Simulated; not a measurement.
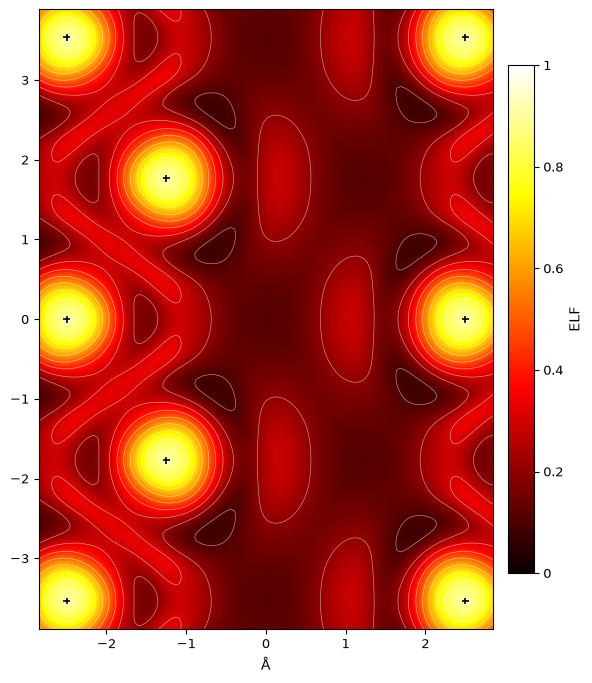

The electron localisation function on a plane through atoms (crosses mark nuclei in the plane).

All numbers below come from DFT, PBE, plane waves (420 eV) with PAW, scalar-relativistic.

Candidates:
A. Fe, a = 5.00 Å, b = 5.00 Å, c = 5.00 Å, α = 90.00°, β = 90.00°, γ = 90.00°. Space group Fd-3m; set up as Fe, diamond; a generated structure, not necessarily the stable one; changed on purpose from its base cell (volume × 1.08); computed pressure about −10 GPa in this cell; the program warned that a starting moment wasn't kept; spin-polarised, but the moments vanished.
B. Co, a = 2.51 Å, b = 2.51 Å, c = 8.18 Å, α = 90.00°, β = 90.00°, γ = 120.00°. Space group P6₃/mmc; set up as Co, dhcp; a generated structure, not necessarily the stable one; changed on purpose from its base cell (volume × 1.08); computed pressure about −16 GPa in this cell; computed without spin polarisation.
C. Se, a = 6.33 Å, b = 6.33 Å, c = 6.33 Å, α = 90.00°, β = 90.00°, γ = 90.00°. Space group Fd-3m; set up as Se, diamond; a generated structure, not necessarily the stable one; a base cell at its own volume.

Q: Which candidate gave the map?

A: Candidate A: Fe on the (101) plane of the conventional cell, which holds Fe. Fe–Fe (2.17 Å): the ELF is about 0.35 at the midpoint.

Time and hardware: 3 timed runs behind this (PBE equation of state; inputs of 2 to 4 atoms) needed 5.2 to 60 s of wall time each, on one thread of Intel Xeon Platinum 8259CL (Skylake/Cascade Lake). Launch command: `dft run input.yaml --threads 1 --pin off --max-ram 3584MiB --backend cpu --events-out ev --progress --plain --runs-dir out`. The hosts were shared with other jobs. The program was a development build.
